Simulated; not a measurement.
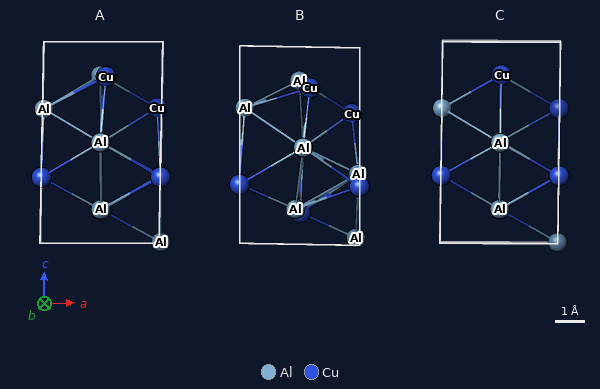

3 geometries from one relaxation of solid Al3Cu2 (a generated structure, set up in P1) (coarse preliminary run), in shuffled order. A ball-and-stick model of the cell of the calculation, seen along the b axis.

Computed with DFT PBE, scalar-relativistic, plane waves, PAW. Settings: plane-wave cutoff 420 eV; k-point mesh 6 × 4 × 4; occupations gaussian; smearing width 0.2 eV; no spin polarisation; cell and atoms relaxed; force threshold 0.025 eV/Å; at most 60 steps.

Q: Order the frames from highest to lowest energy.

A: B, A, C. They are steps 0, 2, 6, at +3.902 eV per cell of the calculation, +0.161 eV per cell of the calculation relative to the last. After 5 accepted moves (6 points after the start) the energy has fallen by 3.902 eV per cell of the calculation. Largest force component: 6 eV/Å at the start, 0.0049 eV/Å at the end. The pressure goes from 14.20 to 0.03 GPa. The SCF was repeated once at an unchanged geometry on a basis and grid sized afresh for the cell, which shifted the energy by 1.6 meV per cell of the calculation at most. A Cu atom moves most relative to the cell: 0.49 Å along [−2 1 1]. By element the largest moves are Cu 0.49 Å, Al 0.31 Å. The drawn cell changes as follows: a 4.239 → 4.165 Å (−1.7 %), b 4.985 → 5.060 Å (+1.5 %), c 6.978 → 7.119 Å (+2.0 %), α 89.9° → 88.7°, β 91.0° → 89.4°; the volume changes by +1.8 %. Among the contacts that change: Cu–Cu 2.018 → 2.876 Å, Al–Cu 3.233 → 2.525 Å, Al–Cu 1.964 → 2.539 Å, Al–Cu 2.996 → 2.577 Å. New bonds form: Al–Cu (3.23 → 2.53 Å). Within 0.06 Å the space group is P1 at the start and C2/m at the end; at a tighter tolerance small leftover displacements or strains of the cell lower it.

The PBE cell relaxation behind this (10 atoms in its input) needed 5.6 min (wall time) on one thread of Arm Neoverse V2, with a peak memory of 0.57 GiB. The command was `dft run input.yaml --threads 1 --pin off --max-ram 2560MiB --backend cpu --events-out ev --progress --plain --runs-dir out`. The host was shared with other jobs. The program was a development build.
